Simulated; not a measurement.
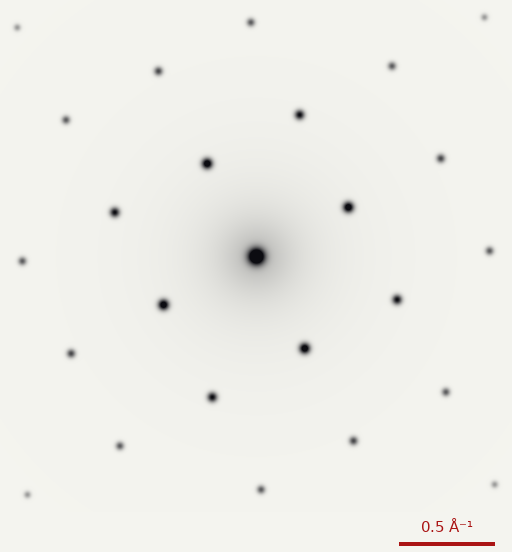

The pattern is a kinematic simulation for 120 kV electrons (no multiple scattering; isotropic B = 0.8 Å²).

Candidate phases (model or computed cells):
A. Cu, space group Im-3m (No. 229), a = 2.87 Å
B. Cu, space group Fm-3m (No. 225), a = 3.63 Å
C. Al, space group Im-3m (No. 229), a = 3.229 Å
D. Cu, space group P6_3/mmc (No. 194), a = 2.58 Å, c = 4.18 Å (hexagonal axes)

### Which candidate gives this pattern, and along which zone?

Candidate B (Cu), along [001] or an equivalent direction. The spots form a square net with both shortest vectors at d = 1.81 Å, 90.0° apart. They index as 2 0 0 and 0 2 0; no zone of the other candidates with indices up to 3 has this net.

Time and hardware: 4 timed runs behind this took 1.2 to 89 s of wall time each, on 2 to 4 threads (processor not recorded). The program was a development build.
